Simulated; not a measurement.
# Band-structure calculation, with input and output: AlAs (part 2 of 2)

Continued. System: AlAs (2 atoms in the cell). Method: DFT, HSE06, plane waves, PAW, no spin polarisation; cutoff 420 eV, 6×6×6 k-mesh, fixed occupations. The structure was built on a prototype by a generator. The geometry comes from this level: r2SCAN (a point of a series of strains). It belongs to a series of runs on one base structure; here: epitaxial_111 strain -1.0%.

Geometry of the input (Å; fractional positions):
```
0.0284  2.8389  2.8389
2.8389  0.0284  2.8389
2.8389  2.8389  0.0284
Al 0.0007  0.0007  0.0007
As 0.2493  0.2493  0.2493
```

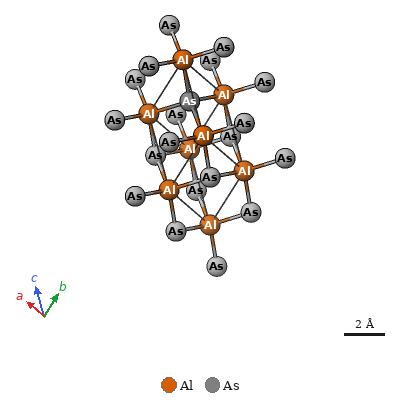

Figure 1. The input geometry (ball-and-stick view of the reduced cell, seen at an oblique angle; neighbours outside the cell are drawn fainter).

File bands.tsv:
```
# k_distance	band_0	band_1	band_2	band_3	band_4	band_5	band_6	band_7	band_8	band_9	band_10	band_11	band_12
# fermi_ev = 6.037172
# lock_threshold_ev = 1e-6
# [0, 0, 0] at k_distance = 0.000000
# [-0.5, -0.5, 0] at k_distance = 1.112258
# [-0.375, -0.375, 0.25] at k_distance = 1.503535
# [-0.375, 0, 0.375] at k_distance = 2.185782
# [0, 0, 0.5] at k_distance = 2.868030
# [-0.5, -0.25, 0.25] at k_distance = 3.650583
# [0, 0.5, 0.5] at k_distance = 4.889154
# levels_relative_to = fermi_ev
# free_energy_ev = -5396.317117
# largest_residual_norms_ev = 1.167e-4 1.042e-4 1.189e-4 1.052e-4 1.826e-4 2.195e-4 6.158e-4 5.589e-4 5.836e-4 5.940e-4 7.586e-4 1.266e-3 5.522e-4
0.000000	-37.783244	-37.781170	-37.781170	-37.769995	-37.769995	-13.135717	-0.133788	0.000000	0.000000	2.947844	5.018639	5.188957	5.188957
1.112258	-37.782928	-37.780336	-37.779394	-37.770410	-37.769088	-10.886142	-6.024477	-2.496006	-2.372331	2.016243	2.954468	11.613635	11.637465
1.503535	-37.782542	-37.780478	-37.779653	-37.770221	-37.769331	-10.931277	-5.736411	-3.795219	-1.963930	2.951623	5.697907	9.296235	9.476910
2.185782	-37.782493	-37.780458	-37.779810	-37.770068	-37.769356	-10.910129	-5.721805	-3.761920	-2.075136	2.824457	5.917861	9.233495	9.467832
2.868030	-37.782373	-37.780716	-37.780460	-37.769862	-37.769483	-11.501216	-6.174349	-1.004670	-0.940521	2.865931	5.434432	5.519724	8.626771
3.650583	-37.782348	-37.780628	-37.779668	-37.770084	-37.769402	-10.848102	-5.630818	-3.527298	-3.109435	5.039740	6.564708	6.748041	6.923687
4.889154	-37.782928	-37.780336	-37.779394	-37.770410	-37.769088	-10.886142	-6.024477	-2.496006	-2.372331	2.016243	2.954468	11.613635	11.637465
```

File rho_z.tsv:
```
# z_ang	rho[e/angstrom^3]
# format = dft-planar-average/11
# lattice	0.028389246	2.838924638	2.838924638
# lattice	2.838924638	0.028389246	2.838924638
# lattice	2.838924638	2.838924638	0.028389246
# sites	2
# site	13	0.004139509	0.004139509	0.004139509
# site	33	1.422420121	1.422420121	1.422420121
0.000000	2.223870e-1
0.148702	2.793114e-1
0.297403	3.737737e-1
0.446105	5.354683e-1
0.594807	7.793909e-1
0.743509	1.064883e0
0.892210	1.283510e0
1.040912	1.320345e0
1.189614	1.149172e0
1.338315	8.575786e-1
1.487017	5.714311e-1
1.635719	3.663385e-1
1.784420	2.475946e-1
1.933122	1.855741e-1
2.081824	1.515006e-1
2.230526	1.294142e-1
2.379227	1.134814e-1
2.527929	1.024105e-1
2.676631	9.560765e-2
2.825332	9.235613e-2
2.974034	9.212416e-2
3.122736	9.469844e-2
3.271438	1.006056e-1
3.420139	1.111402e-1
3.568841	1.278383e-1
3.717543	1.516526e-1
3.866244	1.826335e-1
```

File v_z.tsv:
```
# z_ang	v_es[eV]	v_tot[eV]
# format = dft-planar-average/11
# xc	hse06
# density_cutoff_ev	1680
# datasets	Al=:simpson_from_first_knot:soft:fock:shift=0	As=:simpson_from_first_knot:soft:fock:shift=0
# lattice	0.028389246	2.838924638	2.838924638
# lattice	2.838924638	0.028389246	2.838924638
# lattice	2.838924638	2.838924638	0.028389246
# sites	2
# site	13	0.004139509	0.004139509	0.004139509
# site	33	1.422420121	1.422420121	1.422420121
0.000000	2.183771e0	-6.348291e0
0.148702	1.433025e0	-7.375440e0
0.297403	1.032619e0	-7.980292e0
0.446105	1.090053e0	-8.038348e0
0.594807	1.580685e0	-7.555310e0
0.743509	2.397561e0	-6.670520e0
0.892210	3.353415e0	-5.626676e0
1.040912	4.206172e0	-4.657840e0
1.189614	4.769605e0	-3.893080e0
1.338315	5.044014e0	-3.331634e0
1.487017	5.214904e0	-2.807087e0
1.635719	5.515177e0	-2.106175e0
1.784420	6.103293e0	-1.122673e0
1.933122	6.987605e0	1.274839e-1
2.081824	7.970645e0	1.427959e0
2.230526	8.742211e0	2.447767e0
2.379227	9.114587e0	3.009976e0
2.527929	9.136824e0	3.149170e0
2.676631	8.888138e0	2.945683e0
2.825332	8.361395e0	2.405755e0
2.974034	7.563245e0	1.514663e0
3.122736	6.600438e0	4.107599e-1
3.271438	5.662097e0	-7.367243e-1
3.420139	4.887903e0	-1.888950e0
3.568841	4.287477e0	-2.975585e0
3.717543	3.733873e0	-3.998838e0
3.866244	3.032321e0	-5.133444e0
```

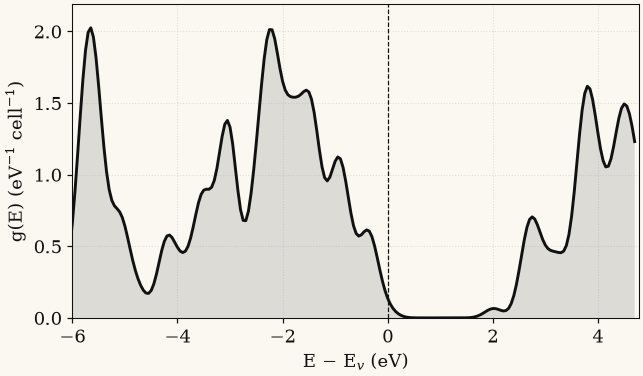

Figure 2. Density of states (the curve is built from the levels of the k mesh with Gaussians 0.4 eV wide, which also blur the band edges), with energies from the valence-band top. There is a gap of 2.02 eV on the k-point mesh. Small ripples come from the finite k-point mesh.

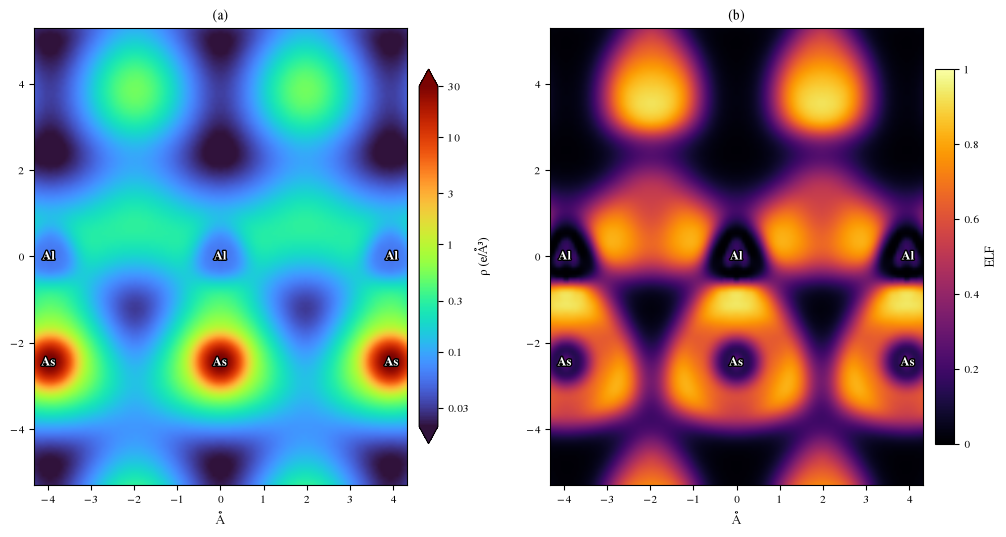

Figure 3. (a) valence electron density; (b) electron localisation function on the (010) plane of the conventional cell. The section cuts through Al and As sites. Al–As (2.46 Å): ρ at the midpoint is about 0.49 e/Å³; the ELF peaks at about 0.95 between the atoms (a covalent bond). Away from the nuclei the density in this plane falls to 0.02 e/Å³ at its lowest. The fields are those of the smooth PAW valence density.

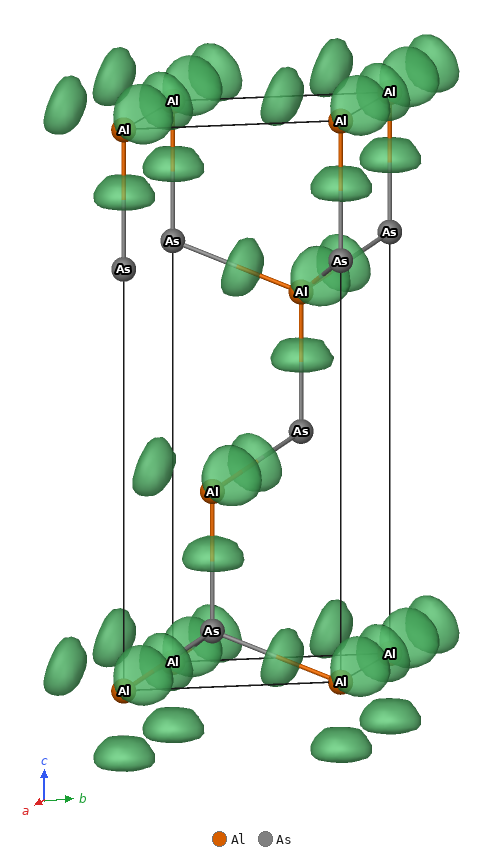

Figure 4. Isosurface of the ELF at 0.85 (green), seen slightly off an axis. Only the valence region is drawn (cores and ρ < 0.01 e/Å³ removed). Sticks mark near contacts. The outline is the cell set on symmetry axes.

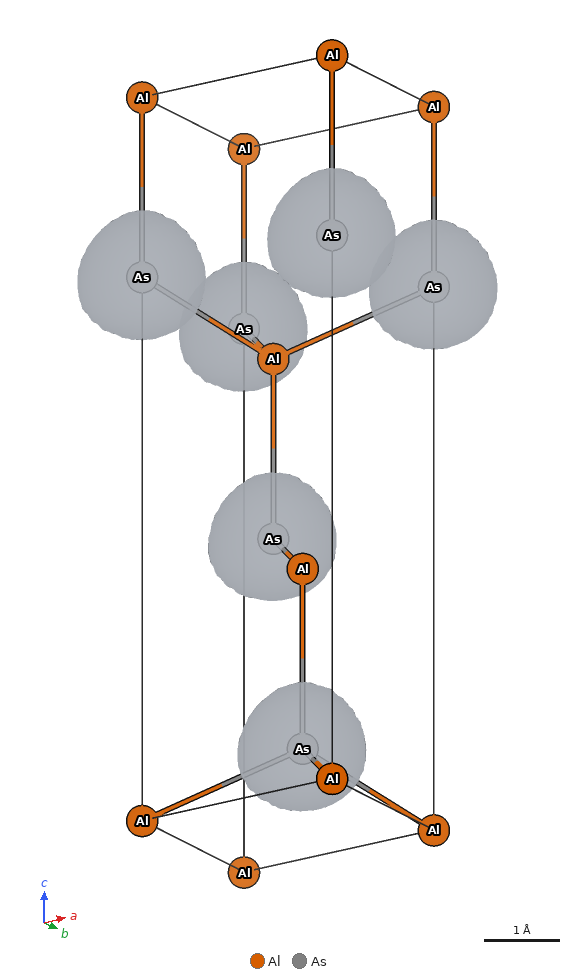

Figure 5. Isosurface of the valence electron density at 0.8 e/Å³ (grey), seen at an oblique angle. Sticks mark near contacts. The outline is the cell set on symmetry axes. At this value the density breaks into separate islands; it holds about 60 % of the electrons treated as valence. It is pinched off along the Al–As (2.44 Å) contacts. On the grid the lowest density along these lines, outside the cores, is 0.37 e/Å³ (Al–As, 2.44 Å).

Summary:

```json
{"quantity": "outcome", "value": "converged"}
{"quantity": "space group (tolerance 0.01 Å)", "value": "R3m (160)"}
{"quantity": "electrons treated", "value": "18"}
{"quantity": "free energy", "value": "−5396.3171 eV"}
{"quantity": "Fermi energy", "value": "6.037 eV"}
{"quantity": "gap on the k-point mesh", "value": "2.02 eV"}
{"quantity": "pressure", "value": "1.39 GPa"}
{"quantity": "largest force (length of the vector)", "value": "0.002 eV/Å"}
{"quantity": "wall time", "value": "56 s (CPU time 1.7 min)"}
{"quantity": "peak memory", "value": "1.4 GiB"}
```

Remarks:

Warnings of the run: the exchange loop's threshold is looser than advised for the stress; the SCF threshold is looser than advised for the printed stress.

Hardware: 2 threads of Intel Xeon Platinum 8559C (Emerald Rapids). The host was shared, and the program was a development build.
